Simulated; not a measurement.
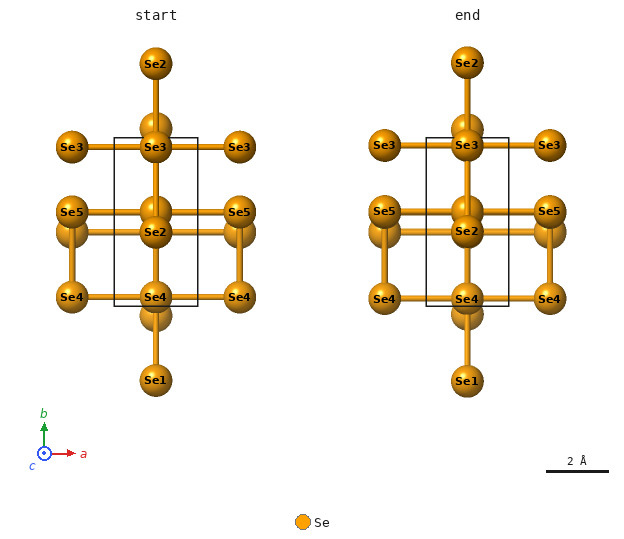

The structure of a crystal of Se (a generated structure, set up in Pmc2_1) before (left) and after (right) a relaxation, at one scale.

The picture is a ball-and-stick view of the cell of the calculation, seen along the c axis.

Level of theory: DFT PBE, scalar-relativistic, plane waves, PAW.

Input
```yaml
crystal:
  lattice:
    - [2.7233539842, 0.0, 0.0]
    - [0.0, 5.4791042595, 0.0]
    - [0.0, 0.0, 10.8597158428]
  atoms:
    - { symbol: Se, position: [0.5, 0.5609347407, 0.5069309223] }
    - { symbol: Se, position: [0.5, 0.4390652593, 0.0069309223] }
    - { symbol: Se, position: [0.5, 0.9447954375, 0.9848553451] }
    - { symbol: Se, position: [0.5, 0.0552045625, 0.4848553451] }
    - { symbol: Se, position: [0.5, 0.5587246881, 0.7578948856] }
    - { symbol: Se, position: [0.5, 0.4412753119, 0.2578948856] }
basis:
  ecutwfc: 420
kpoints:
  mp_grid: { grid: [14, 8, 4] }
hamiltonian:
  xc: pbe
scf:
  occupations: { method: gaussian, width: 0.1 }
output:
  forces: true
  stress: true
  eigenvalues: true
relax:
  adjacent_minimum: "off"
  f_tol: 0.01
  max_steps: 80
  cell: { stress_tol: 0.05 }
```

Run as
```bash
dft run input.yaml --threads 1 --pin off --max-ram 2560MiB --backend cpu --events-out ev --progress --plain --runs-dir out
```

Q: Summarise the run.

A: The run was cut off at its time limit before it had confirmed the relaxation, so the last structure need not be the relaxed one. The largest moves relative to the cell, 0.049 Å, are those of Se3 and Se4. Se4 goes roughly along −b. The volume changes by −1.4 %, with a 2.723 → 2.685 Å (−1.4 %), b 5.479 → 5.483 Å (+0.1 %), c 10.860 → 10.854 Å (−0.1 %). Near-neighbour distances that change, for instance: Se1–Se1 2.723 → 2.685 Å, Se1–Se5 2.725 → 2.700 Å, Se1–Se4 2.781 → 2.806 Å, Se1–Se6 2.783 → 2.803 Å. The space group stays Pmc2_1 (No. 26). After 1 geometry step the energy has fallen by 2.6 meV per atom. Largest force component: 0.087 eV/Å at the start, 0.02 eV/Å at the end. The pressure goes from −0.56 to 0.44 GPa.

Timing: the PBE cell relaxation behind this (6 atoms in its input) was stopped at its time limit after 4.1 min of wall time on one thread of Arm Neoverse V2, with a peak memory of 0.92 GiB. The host was shared, so the time is rough. The program was a development build.
